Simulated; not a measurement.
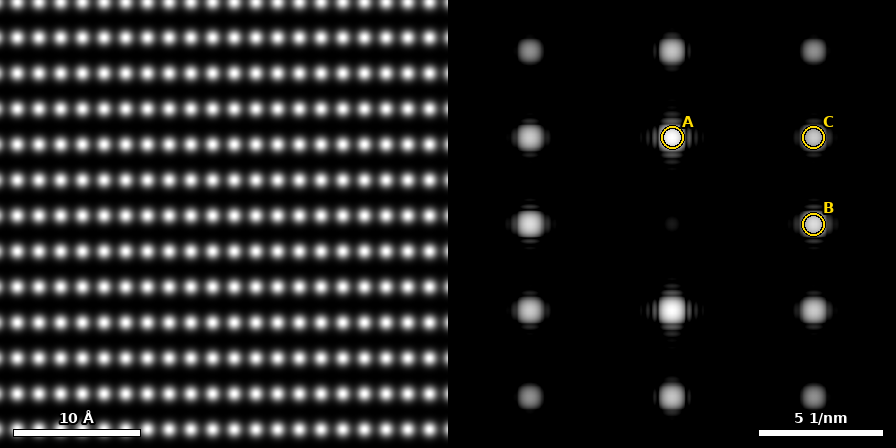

Dark-field STEM-like image of a crystal. Simulated incoherent Z contrast: every atom adds Z^1.7 spread by a probe of 0.97 Å full width; channelling and multiple scattering are left out. The probe carries 25 % of its weight in a tail 2.5 times as wide.

The right panel is the modulus of the image's Fourier transform on a logarithmic scale.

Which lattice spacings do the marked spots stand for, and what angle do A and B enclose?

A: 2.8 Å, B: 1.7 Å, C: 1.5 Å; A and B enclose about 90°.

The crystal is Yb (P6_3/mmc, No. 194) along [210]; the spots are (0 0 -2), (1 -2 0) and (1 -2 -2). Atomic positions: the end point of a relaxation with the program, DFT, LDA (PW92), plane waves (420 eV) with PAW, scalar-relativistic; the starting structure was generated, so it need not be a known form of this composition.

Timing: the run behind this (2 atoms in its input) needed 21 s on 2 threads (processor not recorded). The program was a development build.
